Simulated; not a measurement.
**Molecular dynamics of Si₁₆C (part 2 of 2)**

Si₁₆C (defect cell, 17 atoms in the cell); DFT PBE, scalar-relativistic, plane waves, PAW, PAW set soft_1, spin-polarised; cutoff 420 eV, 2×2×2 k-mesh, Fermi–Dirac smearing of 0.02 eV, collinear spins. It belongs to a series of runs on one base structure; here: dynamics from the start.

Geometry of the input (Å; fractional positions):
```
0.0000  5.4300  5.4300
5.4300  0.0000  5.4300
5.4300  5.4300  0.0000
Si 0.0214  -0.0145  -0.0276
Si 0.1310  0.1118  0.1098
Si -0.0015  -0.0232  0.4774
Si 0.1515  0.0973  0.5982
Si 0.0175  0.4852  -0.0142
Si 0.1387  0.6115  0.1119
Si 0.0216  0.4716  0.4859
Si 0.1308  0.6092  0.6124
Si 0.4945  -0.0251  0.0385
Si 0.6481  0.1127  0.1102
Si 0.5458  -0.0225  0.4781
Si 0.5575  0.1934  0.6914
Si 0.5121  0.4861  -0.0133
Si 0.6444  0.6071  0.1061
Si 0.4939  0.5408  0.4737
Si 0.6483  0.6096  0.6132
C  0.7194  1.0312  0.5292
```

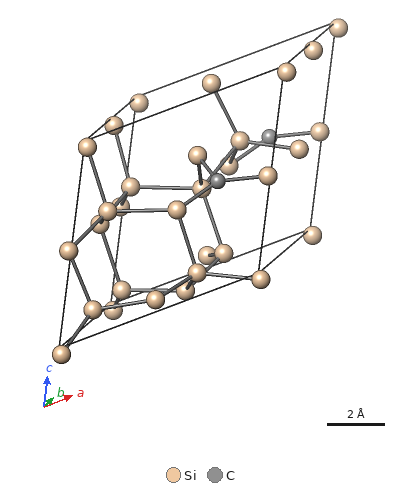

Figure 1. The geometry at step 22 of the log (ball-and-stick view of the cell of the calculation, seen slightly off an axis).

**Output, continued**
```
Harris-Foulkes:  -10418.248767 eV  (|F-HF|=1.53e-8)
Internal energy: -10418.247980 eV  (E = F + TS)
E sigma→0 (E₀):  -10418.248373 eV
Entropy (-TS):   -0.000786 eV (-0.046 meV/atom)
Fermi energy:    6.882374 eV
--- Per-component energies (eV) ---
  E_band       = 89.332026
  E_kinetic    = 743.764671
  E_local      = -550.464701  (includes V_loc(G=0)·N_el)
  E_nonlocal   = 388.761393
  E_hartree    = 181.645183
  E_xc         = -951.189590
  E_vxc        = -823.049633  (∫ρ·V_xc dr)
  E_paw        = -8284.943206  (= ΣΔE_a)
  E_vpaw       = -32.970544  (= ΣTr[D̂ρ^β])
  E_aug_tail   = 0.000615  (compensation charges beyond the density's cutoff)
  E_ewald      = -1945.822344
  E_smearing   = -0.000786  (= −TS)
  E_closure    = 0.000000  (closes the sum)
  Σ components = -10418.248767   (vs F -10418.248767, Δ=0.00e0)
--- Forces (eV/Å), atoms counted from 1 ---
  atom   1  Si     0.68555177     1.39901445    -0.52985847
  atom   2  Si    -0.07899903    -0.17082291     0.67360945
  atom   3  Si    -0.40098006    -0.33222533     0.14099478
  atom   4  Si    -0.51470412    -0.33380562     1.09530188
  atom   5  Si     0.13914353     0.19134844    -1.35512477
  atom   6  Si    -0.21832455    -0.40384333     0.07250402
  atom   7  Si     0.29397832    -0.28770248     0.13838588
  atom   8  Si    -0.46016338     1.10159753     0.74760718
  atom   9  Si     0.49817987    -0.97201690     0.86995153
  atom  10  Si    -0.20301395    -0.36953289    -0.90087820
  atom  11  Si    -0.52629172    -0.54016205    -0.61316311
  atom  12  Si    -0.00428787     0.70142618    -0.60712131
  atom  13  Si     0.15905559    -0.59997440     0.92843605
  atom  14  Si    -0.81805379     0.85531420     0.35214389
  atom  15  Si     0.90861093    -0.40107663    -0.24833159
  atom  16  Si    -0.46155097    -0.46779218    -1.15669409
  atom  17  C      1.00185625     0.63026169     0.39223699
  max |Σ_I F_I| component: 7.77e-6 eV/Å
--- MD trajectory: 40 steps, t = 0.0 → 40.0 fs ---
  final state: T = 671.3 K   F+E_penalty+E_count = -10418.24876654 eV   E_kin = 1.475039 eV
```

**Trajectory as extended XYZ (Å, eV, eV/Å), 12 of the 41 frames kept, from step=0 to step=40**
```
17
Lattice="0.0000 5.4300 5.4300 5.4300 0.0000 5.4300 5.4300 5.4300 0.0000" Properties=species:S:1:pos:R:3:forces:R:3 step=0 time_fs=0.0 energy=-10419.01309 temperature=847.1
Si   -0.2287   -0.0337    0.0371   -0.0073  -0.0046   0.0099
Si    1.2035    1.3078    1.3187   -0.0056  -0.0024   0.0127
Si    2.4665    2.5843   -0.1340    0.0412  -0.0005  -0.0017
Si    3.7768    4.0709    1.3512   -0.0227   0.0080   0.0115
Si    2.5578    0.0182    2.7302    0.0025  -0.0028  -0.0025
Si    3.9283    1.3606    4.0735    0.0099  -0.0017  -0.0028
Si    5.1989    2.7553    2.6778   -0.0066   0.0091  -0.0032
Si    6.6333    4.0356    4.0186   -0.0058   0.0127  -0.0017
Si    0.0723    2.8937    2.5483   -0.0067  -0.0076  -0.0070
Si    1.2105    4.1176    4.1315    0.0035  -0.0046  -0.0151
Si    2.4737    5.5594    2.8412    0.0087  -0.0029  -0.0039
Si    4.8040    6.7815    4.0774    0.0163   0.0069   0.0099
Si    2.5672    2.7081    5.4202   -0.0132  -0.0026  -0.0017
Si    3.8728    4.0756    6.7957   -0.0005   0.0066   0.0055
Si    5.5085    5.2537    5.6181   -0.0074  -0.0052  -0.0101
Si    6.6401    6.8503    6.8306    0.0041  -0.0148  -0.0048
C     8.4734    6.7802    9.5060   -0.0103   0.0065   0.0049
17
Lattice="0.0000 5.4300 5.4300 5.4300 0.0000 5.4300 5.4300 5.4300 0.0000" Properties=species:S:1:pos:R:3:forces:R:3 step=4 time_fs=4.0 energy=-10418.86470 temperature=770.8
Si   -0.2369   -0.0317    0.0218    0.2358  -0.2040   0.3202
Si    1.2066    1.3280    1.3073    0.1450  -0.7080   0.3371
Si    2.4698    2.5764   -0.1236   -0.0084   0.0317  -0.4047
Si    3.7557    4.0584    1.3365    0.1815   0.2400   0.0244
Si    2.5810   -0.0205    2.7709   -0.5926   0.5648  -0.4717
Si    3.9183    1.3311    4.0889    0.2587   0.4947  -0.2745
Si    5.1937    2.7699    2.6609   -0.2965  -0.2294   0.2644
Si    6.6334    4.0174    3.9966   -0.2379   0.1175   0.6270
Si    0.1012    2.9151    2.5189   -0.4787  -0.1201   0.1598
Si    1.2084    4.1088    4.1169   -0.0305  -0.0032   0.2431
Si    2.4915    5.5513    2.8643   -0.3128  -0.2935  -0.6678
Si    4.7873    6.7754    4.0650    0.0187   0.2497  -0.1168
Si    2.5698    2.7015    5.4183    0.0090   0.2037  -0.0411
Si    3.8385    4.0841    6.8108    0.6801  -0.1501  -0.3319
Si    5.5129    5.2740    5.6332    0.0579  -0.0051   0.0218
Si    6.6691    6.9000    6.8620   -0.1952  -0.6952  -0.2069
C     8.4439    6.7855    9.4686    0.5658   0.5065   0.5174
17
Lattice="0.0000 5.4300 5.4300 5.4300 0.0000 5.4300 5.4300 5.4300 0.0000" Properties=species:S:1:pos:R:3:forces:R:3 step=7 time_fs=7.0 energy=-10418.60573 temperature=647.7
Si   -0.2453   -0.0313    0.0130    0.4366  -0.3423   0.5356
Si    1.2090    1.3406    1.2988    0.1818  -1.1076   0.5558
Si    2.4746    2.5723   -0.1172   -0.0775  -0.0161  -0.7571
Si    3.7365    4.0482    1.3219    0.3724   0.4072   0.0879
Si    2.5976   -0.0485    2.8023   -0.9174   0.8988  -0.7766
Si    3.9111    1.3108    4.1017    0.3933   0.8460  -0.4680
Si    5.1878    2.7801    2.6486   -0.5027  -0.3626   0.4221
Si    6.6302    4.0069    3.9804   -0.3838   0.1446   1.0597
Si    0.1198    2.9328    2.5031   -0.7370  -0.2619   0.1793
Si    1.2065    4.1044    4.1091   -0.0255   0.0361   0.4179
Si    2.5071    5.5434    2.8791   -0.6151  -0.5755  -1.1670
Si    4.7779    6.7733    4.0559    0.0986   0.3470  -0.1653
Si    2.5719    2.6984    5.4153   -0.0125   0.3062  -0.0228
Si    3.8180    4.0858    6.8225    1.0591  -0.2321  -0.5516
Si    5.5128    5.2869    5.6460    0.1014   0.0150  -0.0175
Si    6.6858    6.9341    6.8849   -0.2354  -1.1298  -0.3296
C     8.4283    6.7884    9.4415    0.8636   1.0268   0.9972
17
Lattice="0.0000 5.4300 5.4300 5.4300 0.0000 5.4300 5.4300 5.4300 0.0000" Properties=species:S:1:pos:R:3:forces:R:3 step=11 time_fs=11.0 energy=-10418.21086 temperature=543.3
Si   -0.2606   -0.0320    0.0082    0.7187  -0.4627   0.7315
Si    1.2149    1.3511    1.2886    0.1096  -1.4598   0.8313
Si    2.4804    2.5624   -0.1161   -0.2172   0.0233  -1.0146
Si    3.7088    4.0374    1.3031    0.6250   0.5338   0.1602
Si    2.6135   -0.0844    2.8452   -1.1574   1.2260  -1.1034
Si    3.9017    1.2921    4.1171    0.5079   1.1977  -0.6896
Si    5.1788    2.7905    2.6308   -0.7042  -0.4989   0.5714
Si    6.6210    3.9919    3.9637   -0.5895   0.1846   1.5406
Si    0.1403    2.9579    2.4857   -0.9406  -0.5376   0.1409
Si    1.2030    4.0989    4.1046   -0.0147   0.1980   0.5593
Si    2.5322    5.5262    2.8873   -0.9289  -0.6573  -1.3762
Si    4.7657    6.7736    4.0484    0.2882   0.4419  -0.2304
Si    2.5723    2.7002    5.4074   -0.0139   0.3556   0.0653
Si    3.7968    4.0841    6.8381    1.3499  -0.2855  -0.7639
Si    5.5024    5.3019    5.6655    0.2146   0.0441  -0.1290
Si    6.7085    6.9712    6.9099   -0.2675  -1.5663  -0.4403
C     8.4122    6.8018    9.4147    1.0199   1.2630   1.1467
17
Lattice="0.0000 5.4300 5.4300 5.4300 0.0000 5.4300 5.4300 5.4300 0.0000" Properties=species:S:1:pos:R:3:forces:R:3 step=15 time_fs=15.0 energy=-10417.91306 temperature=419.7
Si   -0.2708   -0.0431    0.0078    0.8586  -0.3870   0.8849
Si    1.2235    1.3515    1.2852    0.0415  -1.6185   0.9591
Si    2.4909    2.5525   -0.1217   -0.5073   0.0762  -0.9517
Si    3.6839    4.0235    1.2821    0.8296   0.6544   0.2622
Si    2.6216   -0.1159    2.8843   -1.1631   1.4593  -1.3056
Si    3.8988    1.2842    4.1329    0.5264   1.3265  -0.8788
Si    5.1683    2.7966    2.6117   -0.7971  -0.5531   0.7455
Si    6.6105    3.9773    3.9577   -0.8217   0.2180   1.8329
Si    0.1569    2.9778    2.4704   -1.0209  -0.7446   0.1097
Si    1.1943    4.0951    4.1112    0.0735   0.3322   0.4674
Si    2.5508    5.5065    2.8822   -1.0320  -0.2345  -0.9871
Si    4.7522    6.7731    4.0396    0.7450   0.4910  -0.2571
Si    2.5689    2.7058    5.3998    0.0432   0.3383   0.1479
Si    3.7825    4.0808    6.8474    1.4599  -0.2623  -0.8291
Si    5.4854    5.3183    5.6851    0.3575   0.0616  -0.2600
Si    6.7279    7.0024    6.9298   -0.2844  -1.8908  -0.5070
C     8.4113    6.8262    9.4044    0.6911   0.7333   0.5669
17
Lattice="0.0000 5.4300 5.4300 5.4300 0.0000 5.4300 5.4300 5.4300 0.0000" Properties=species:S:1:pos:R:3:forces:R:3 step=18 time_fs=18.0 energy=-10417.76244 temperature=390.2
Si   -0.2765   -0.0545    0.0111    0.8411  -0.2691   0.9489
Si    1.2264    1.3418    1.2847    0.0659  -1.5949   1.0006
Si    2.4955    2.5479   -0.1278   -0.7715   0.0764  -0.7452
Si    3.6663    4.0116    1.2669    0.9205   0.7587   0.3366
Si    2.6233   -0.1338    2.9094   -1.0655   1.5103  -1.4486
Si    3.9021    1.2833    4.1408    0.4725   1.3287  -0.9588
Si    5.1550    2.8004    2.5984   -0.7471  -0.5870   0.8697
Si    6.6023    3.9646    3.9576   -0.9940   0.2913   1.9349
Si    0.1661    2.9860    2.4592   -0.9886  -0.8229   0.1463
Si    1.1838    4.0954    4.1226    0.1607   0.3502   0.2520
Si    2.5589    5.4904    2.8740   -1.0284   0.2358  -0.5252
Si    4.7427    6.7723    4.0323    1.1707   0.4940  -0.2705
Si    2.5649    2.7116    5.3931    0.0922   0.2677   0.2286
Si    3.7789    4.0751    6.8495    1.4122  -0.1538  -0.7778
Si    5.4722    5.3328    5.6970    0.4652   0.0404  -0.3441
Si    6.7397    7.0206    6.9457   -0.2892  -2.0293  -0.5696
C     8.4179    6.8488    9.4052    0.2832   0.1037  -0.0780
17
Lattice="0.0000 5.4300 5.4300 5.4300 0.0000 5.4300 5.4300 5.4300 0.0000" Properties=species:S:1:pos:R:3:forces:R:3 step=22 time_fs=22.0 energy=-10417.64712 temperature=291.8
Si   -0.2809   -0.0702    0.0199    0.7422  -0.0744   0.9486
Si    1.2306    1.3168    1.2868    0.0938  -1.4200   1.0649
Si    2.4966    2.5365   -0.1384   -1.0634   0.1508  -0.3648
Si    3.6536    3.9950    1.2471    0.8785   0.8440   0.4305
Si    2.6219   -0.1495    2.9352   -0.9656   1.4430  -1.5204
Si    3.9099    1.2863    4.1490    0.3812   1.2553  -1.0215
Si    5.1379    2.8041    2.5850   -0.5850  -0.6338   1.0203
Si    6.5873    3.9495    3.9697   -1.1086   0.4357   1.8874
Si    0.1731    2.9911    2.4447   -0.8558  -0.8882   0.2201
Si    1.1693    4.0996    4.1395    0.2618   0.2708  -0.0973
Si    2.5623    5.4704    2.8632   -0.9832   0.6828  -0.0811
Si    4.7331    6.7722    4.0231    1.7131   0.4758  -0.3200
Si    2.5601    2.7199    5.3848    0.1136   0.1366   0.3285
Si    3.7752    4.0663    6.8499    1.3240   0.0274  -0.6651
Si    5.4519    5.3526    5.7069    0.5840  -0.0390  -0.3907
Si    6.7503    7.0343    6.9621   -0.2982  -2.0889  -0.6393
C     8.4305    6.8700    9.4105   -0.2324  -0.5778  -0.8001
17
Lattice="0.0000 5.4300 5.4300 5.4300 0.0000 5.4300 5.4300 5.4300 0.0000" Properties=species:S:1:pos:R:3:forces:R:3 step=25 time_fs=25.0 energy=-10417.65332 temperature=269.5
Si   -0.2836   -0.0835    0.0306    0.6927   0.1503   0.8001
Si    1.2339    1.2961    1.2911    0.1301  -1.3090   1.0775
Si    2.4973    2.5243   -0.1450   -1.2096   0.2030  -0.1191
Si    3.6532    3.9857    1.2322    0.7316   0.8216   0.5308
Si    2.6202   -0.1563    2.9501   -0.9206   1.2658  -1.5654
Si    3.9149    1.2933    4.1508    0.3568   1.1019  -0.9635
Si    5.1248    2.8028    2.5807   -0.4059  -0.6423   1.0846
Si    6.5738    3.9385    3.9871   -1.0897   0.5644   1.7392
Si    0.1744    2.9880    2.4314   -0.7100  -0.8714   0.3558
Si    1.1632    4.1058    4.1454    0.2413   0.1352  -0.2938
Si    2.5611    5.4589    2.8573   -0.8998   0.8426   0.0518
Si    4.7295    6.7737    4.0194    2.0059   0.4757  -0.3709
Si    2.5595    2.7280    5.3798    0.0528   0.0016   0.3864
Si    3.7792    4.0585    6.8430    1.1671   0.2197  -0.4761
Si    5.4384    5.3649    5.7104    0.6749  -0.0889  -0.3945
Si    6.7555    7.0352    6.9739   -0.3073  -2.0071  -0.7266
C     8.4390    6.8780    9.4090   -0.5103  -0.8631  -1.1162
17
Lattice="0.0000 5.4300 5.4300 5.4300 0.0000 5.4300 5.4300 5.4300 0.0000" Properties=species:S:1:pos:R:3:forces:R:3 step=29 time_fs=29.0 energy=-10417.79980 temperature=400.2
Si   -0.2849   -0.1024    0.0500    0.6158   0.5656   0.4996
Si    1.2410    1.2681    1.3044    0.1269  -1.1791   1.0704
Si    2.4886    2.5031   -0.1505   -1.1409   0.1900   0.1032
Si    3.6608    3.9784    1.2189    0.4497   0.6169   0.6596
Si    2.6096   -0.1604    2.9639   -0.8162   0.9267  -1.6436
Si    3.9182    1.3047    4.1452    0.3444   0.7895  -0.7215
Si    5.1128    2.7947    2.5890   -0.2660  -0.5923   1.0128
Si    6.5535    3.9203    4.0176   -0.9669   0.8124   1.5082
Si    0.1739    2.9866    2.4167   -0.4402  -0.8808   0.5365
Si    1.1574    4.1151    4.1537    0.1851  -0.0164  -0.5534
Si    2.5613    5.4525    2.8522   -0.8284   0.8184   0.0690
Si    4.7386    6.7781    4.0149    1.8113   0.5409  -0.4079
Si    2.5571    2.7404    5.3741    0.0024  -0.2451   0.4699
Si    3.7955    4.0456    6.8266    0.7616   0.5170  -0.1188
Si    5.4215    5.3827    5.7181    0.7877  -0.1408  -0.4076
Si    6.7553    7.0272    6.9888   -0.2483  -1.7846  -0.8698
C     8.4431    6.8799    9.3924   -0.3778  -0.9383  -1.2068
17
Lattice="0.0000 5.4300 5.4300 5.4300 0.0000 5.4300 5.4300 5.4300 0.0000" Properties=species:S:1:pos:R:3:forces:R:3 step=33 time_fs=33.0 energy=-10418.02640 temperature=541.9
Si   -0.2893   -0.1197    0.0745    0.6722   0.9835   0.0390
Si    1.2497    1.2335    1.3208    0.0791  -0.9624   1.0198
Si    2.4731    2.4779   -0.1609   -0.8340   0.0341   0.1661
Si    3.6728    3.9775    1.2086    0.0403   0.2363   0.8208
Si    2.5883   -0.1596    2.9764   -0.6117   0.6029  -1.6598
Si    3.9231    1.3234    4.1317    0.2831   0.3498  -0.4039
Si    5.1070    2.7876    2.6052   -0.1548  -0.5088   0.7666
Si    6.5275    3.9045    4.0567   -0.7639   1.0597   1.2403
Si    0.1710    2.9831    2.4004   -0.0956  -0.9224   0.7447
Si    1.1575    4.1205    4.1611   -0.0305  -0.1018  -0.7548
Si    2.5526    5.4513    2.8498   -0.7423   0.4757  -0.1249
Si    4.7614    6.7831    4.0133    1.1394   0.6849  -0.5189
Si    2.5550    2.7506    5.3648    0.0273  -0.4562   0.6581
Si    3.8180    4.0370    6.8128    0.2286   0.7555   0.1349
Si    5.4091    5.4030    5.7210    0.8388  -0.2861  -0.3356
Si    6.7519    7.0081    6.9982   -0.2151  -1.4098  -1.0099
C     8.4433    6.8578    9.3654    0.1391  -0.5348  -0.7826
17
Lattice="0.0000 5.4300 5.4300 5.4300 0.0000 5.4300 5.4300 5.4300 0.0000" Properties=species:S:1:pos:R:3:forces:R:3 step=36 time_fs=36.0 energy=-10418.15722 temperature=598.0
Si   -0.2925   -0.1330    0.0890    0.7406   1.2540  -0.2470
Si    1.2562    1.1991    1.3369    0.0204  -0.6673   0.8937
Si    2.4632    2.4584   -0.1697   -0.6316  -0.1288   0.1816
Si    3.6814    3.9767    1.2009   -0.2743  -0.0543   0.9621
Si    2.5642   -0.1569    2.9845   -0.3460   0.3952  -1.6054
Si    3.9279    1.3356    4.1229    0.1538   0.0332  -0.2107
Si    5.1004    2.7828    2.6197    0.0365  -0.4487   0.5400
Si    6.5065    3.8994    4.0901   -0.6501   1.1243   1.0269
Si    0.1674    2.9765    2.3941    0.1622  -0.9664   0.8103
Si    1.1565    4.1255    4.1641   -0.1325  -0.1909  -0.8488
Si    2.5426    5.4532    2.8488   -0.6760   0.0114  -0.3727
Si    4.7810    6.7883    4.0095    0.5700   0.7227  -0.5731
Si    2.5525    2.7537    5.3577    0.0767  -0.5302   0.7984
Si    3.8366    4.0331    6.8052   -0.2249   0.8472   0.2670
Si    5.3977    5.4164    5.7229    0.8852  -0.3666  -0.3058
Si    6.7511    6.9872    7.0012   -0.3144  -1.0305  -1.0620
C     8.4417    6.8314    9.3457    0.6044  -0.0043  -0.2545
17
Lattice="0.0000 5.4300 5.4300 5.4300 0.0000 5.4300 5.4300 5.4300 0.0000" Properties=species:S:1:pos:R:3:forces:R:3 step=40 time_fs=40.0 energy=-10418.24877 temperature=671.3
Si   -0.2910   -0.1417    0.1069    0.6856   1.3990  -0.5299
Si    1.2669    1.1470    1.3565   -0.0790  -0.1708   0.6736
Si    2.4507    2.4332   -0.1782   -0.4010  -0.3322   0.1410
Si    3.6878    3.9717    1.1957   -0.5147  -0.3338   1.0953
Si    2.5256   -0.1564    2.9880    0.1391   0.1913  -1.3551
Si    3.9426    1.3498    4.1079   -0.2183  -0.4038   0.0725
Si    5.0954    2.7721    2.6432    0.2940  -0.2877   0.1384
Si    6.4762    3.8974    4.1359   -0.4602   1.1016   0.7476
Si    0.1620    2.9616    2.3845    0.4982  -0.9720   0.8700
Si    1.1506    4.1329    4.1649   -0.2030  -0.3695  -0.9009
Si    2.5270    5.4504    2.8464   -0.5263  -0.5402  -0.6132
Si    4.8069    6.7958    4.0014   -0.0043   0.7014  -0.6071
Si    2.5514    2.7568    5.3488    0.1591  -0.6000   0.9284
Si    3.8627    4.0334    6.7962   -0.8181   0.8553   0.3521
Si    5.3874    5.4309    5.7221    0.9086  -0.4011  -0.2483
Si    6.7536    6.9540    7.0056   -0.4616  -0.4678  -1.1567
C     8.4476    6.8031    9.3188    1.0019   0.6303   0.3922
```

**Summary**

| quantity | value |
| --- | --- |
| outcome | finished |
| mean temperature over the second half | 446 K |
| trajectory | 40 steps, 40 fs |
| ensemble | nvt_langevin |
| temperature in the input | 900.0 K |
| time step | 1 fs |
| electrons treated | 68 |
| potential energy (free energy of the electrons) (last step) | −10418.2488 eV |
| Fermi energy (last step) | 6.882 eV |
| net moment of the cell (last step) | 0.00 μB |
| integrated absolute moment (last step) | 0.00 μB |
| largest force (length of the vector) (last step) | 1.646 eV/Å |
| wall time | 7 min |
| peak memory | 0.68 GiB |

**Remarks**

Warnings of the run: starting moments were lost or changed. The k-point mesh may be coarse for a cell of this size, so the results may not be converged. So short a trajectory is not equilibrated. The logged temperature at the start can lie below the typed one, since it is counted over all degrees of freedom. The mean temperature stays far from the 900 K of the thermostat over the second half: the run isn't equilibrated.

Hardware used: one thread of Arm Neoverse V2. The host was shared with other jobs. The program was a development build.
